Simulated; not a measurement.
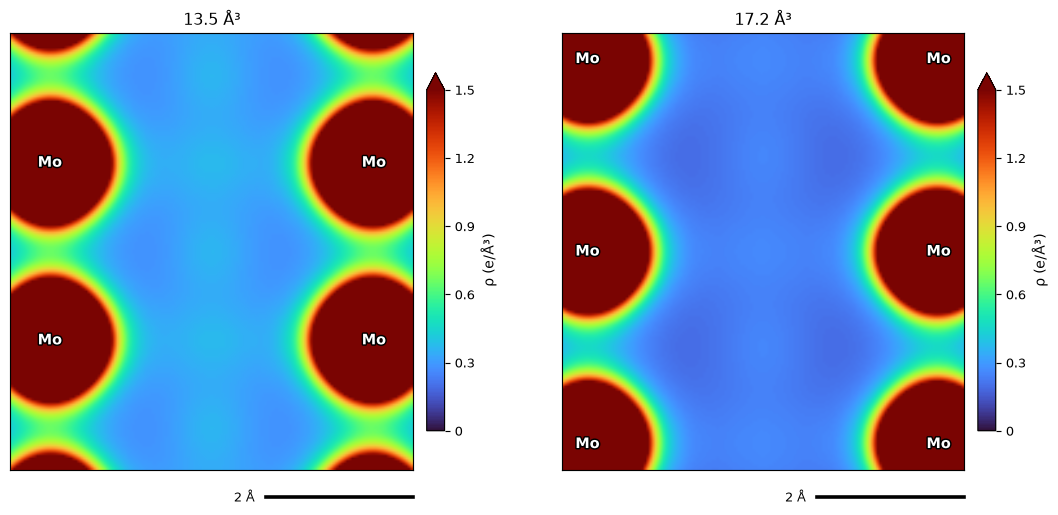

Mo. The valence electron density of cells scaled evenly to different volumes (given per atom above each panel), on the (100) plane of each (indices in the axes of the cell below), at one length scale and on one colour scale.

A generated structure, not necessarily the stable one; computed without spin polarisation.

Method: DFT, LDA (PW92), plane waves (420 eV) with PAW, scalar-relativistic.

Core electrons are frozen (PAW), and the valence fields are smoothed inside the atomic spheres.

The largest cell:

```xyz
3
Lattice="4.7708 0.0000 0.0000 -2.3854 4.1317 0.0000 0.0000 0.0000 2.6156" Properties=species:S:1:pos:R:3 pbc="T T T"
Mo    0.0000    0.0000    0.0000
Mo    0.0000    2.7545    1.3078
Mo    2.3854    1.3772    1.3078
```

| volume (Å³/atom) | Mo–Mo contact in the plane (Å) | ρ at its midpoint (e/Å³) | pressure (GPa) | 
| --- | --- | --- | --- |
| 13.50 | 2.414 | 0.652 | 44.7 | 
| 14.12 | 2.450 | ? | ? | 
| 17.19 | 2.616 | 0.464 | −23.9 | 

Estimate the missing row, and compare with the calculation.

Over the known rows ln ρ falls by 1.68 per Å of Mo–Mo distance (the line through the two), which gives 0.614 e/Å³ at 2.450 Å; the calculation gives 0.613 e/Å³. For the pressure, a straight line in volume between the neighbouring rows gives 33.2 GPa; the calculation gives 26.7, lower because pressure rises ever faster on compression.

Timing: 3 timed runs behind this (inputs of 3 atoms) took 1.8 to 2 s of wall time each, on 2 threads (processor not recorded). The program was a development build.
